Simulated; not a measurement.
CuSbSe4

Input file:

```
crystal:
  lattice:
    - [6.7325085253, 0.0, -0.039851424]
    - [0.0, 3.6805319049, 0.0]
    - [-1.2433648066, 0.0, 7.5943636119]
  atoms:
    - { symbol: Cu, position: [0.0, 0.0, 0.0] }
    - { symbol: Sb, position: [0.5, 0.5, 0.0] }
    - { symbol: Se, position: [0.4397446683, 0.0, 0.236191] }
    - { symbol: Se, position: [0.8970330524, 0.5, 0.1608360605] }
    - { symbol: Se, position: [0.1029669476, 0.5, 0.8391639395] }
    - { symbol: Se, position: [0.5602553317, 1.0, 0.763809] }
basis:
  ecutwfc: 420
kpoints:
  mp_grid: { grid: [6, 8, 4] }
  band_path:
    path:
      - [0.0, 0.0, 0.0]
      - [0.0, 0.5, 0.0]
      - [0.0, 0.5, 0.5]
      - [0.0, 0.0, 0.5]
      - [0.0, 0.0, 0.0]
      - [-0.5, 0.0, 0.5]
      - [-0.5, 0.5, 0.5]
      - [0.0, 0.5, 0.0]
      - [-0.5, 0.5, 0.0]
      - [-0.5, 0.0, 0.0]
      - [0.0, 0.0, 0.0]
    npoints: 14
hamiltonian:
  xc: pbe
scf:
  occupations: { method: gaussian, width: 0.1 }
  n_extra_bands: 15
output:
  forces: true
  stress: true
  eigenvalues: true
  populations: true
  dos: { projected: true, de: 0.02, nscf_kmesh: { grid: [8, 10, 5] } }
  bader: true
  write_density: true
  write_potential: true
  elf: true
  volumetric_format: npy
```

Launched as:

```sh
dft run input.yaml --threads 1 --pin off --max-ram 2560MiB --backend cpu --events-out ev --progress --plain --runs-dir out
```

Below, planes, directions and counts refer to the conventional cell (a = 6.73 Å, b = 3.68 Å, c = 7.70 Å, α = 90.00°, β = 99.64°, γ = 90.00°).

Space group P2/m; a cell that goes back to a database of computed crystals (as listed there, or changed since), not necessarily the ambient phase; a generated structure, not necessarily the stable one; computed without spin polarisation.

These are results of DFT PBE, scalar-relativistic, plane waves, PAW, not measurements.

The density is the valence pseudo-density of a PAW calculation; it isn't the true density close to the nuclei.

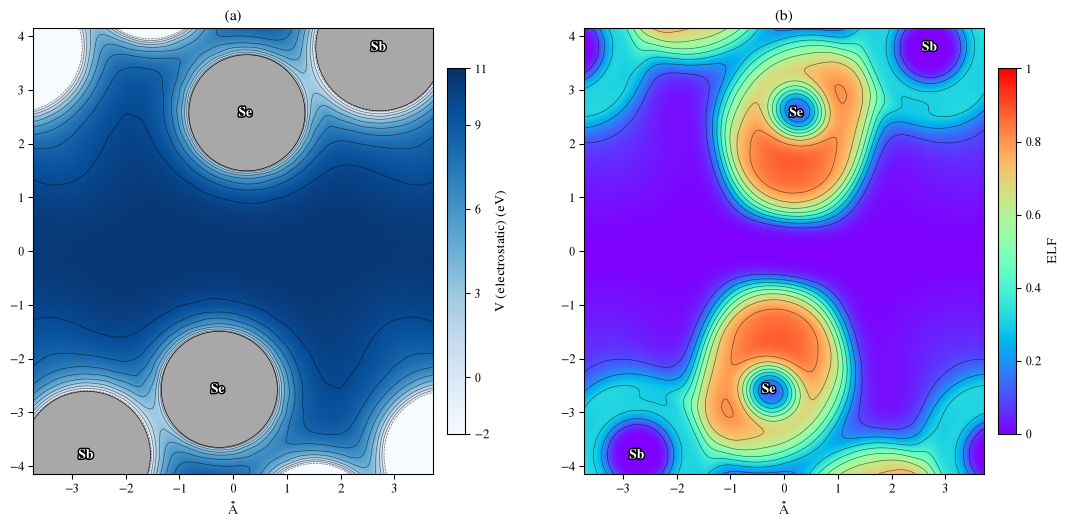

Figure 1. (a) electrostatic potential (local pseudopotential plus Hartree) felt by an electron; (b) ELF on the (010) plane of the conventional cell. Grey discs cover the atomic cores in the potential map.

**Interpret the plot.**

The section cuts through Sb and Se sites.
Sb–Se (2.75 Å): the ELF is about 0.65 at the midpoint.
Outside the cores the potential energy rises away from the atoms and is highest about 2.9 Å from the nearest atoms; its zero is arbitrary.

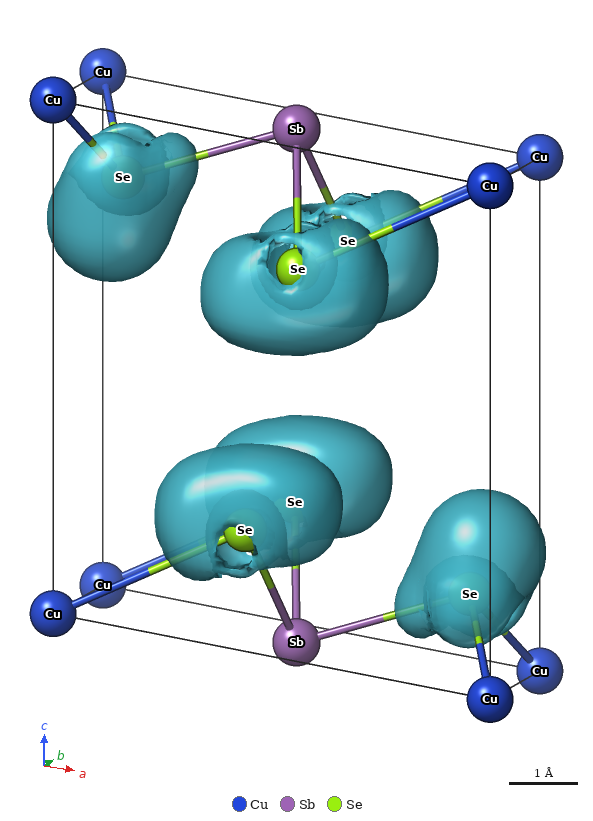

Figure 2. Isosurface of the ELF at 0.75 (cyan), seen slightly off an axis. Core shells and regions of very low density are left out. Sticks mark near contacts.

**What do the ELF domains correspond to?**

The surface consists of four regions wrapped around Se (the valence shell of each), counted in one cell of 6 atoms. Any copies at cell faces, edges or corners count once. Along the contacts the grid gives the following. Cu–Se (2.38 Å): the ELF is about 0.60 at the midpoint. Sb–Se (2.66 Å): the ELF is about 0.65 at the midpoint.

**Metal or insulator at this level of theory?**

It has no gap at the Fermi level in this calculation; for some compounds with open d or f shells that is a failure of the functional, or of the magnetic order tried, and not a property.

**What Bader charges does the calculation give?**

Electrons move from Cu and Sb towards Se. Bader charges: Cu +0.46, Sb +1.17 and Se −0.51 to −0.31 e.

The PBE single point behind this (6 atoms in its input) needed 3.9 min of wall time on one thread of Arm Neoverse V1, with a peak memory of 1.2 GiB. The host was shared with other jobs. The program was a development build.
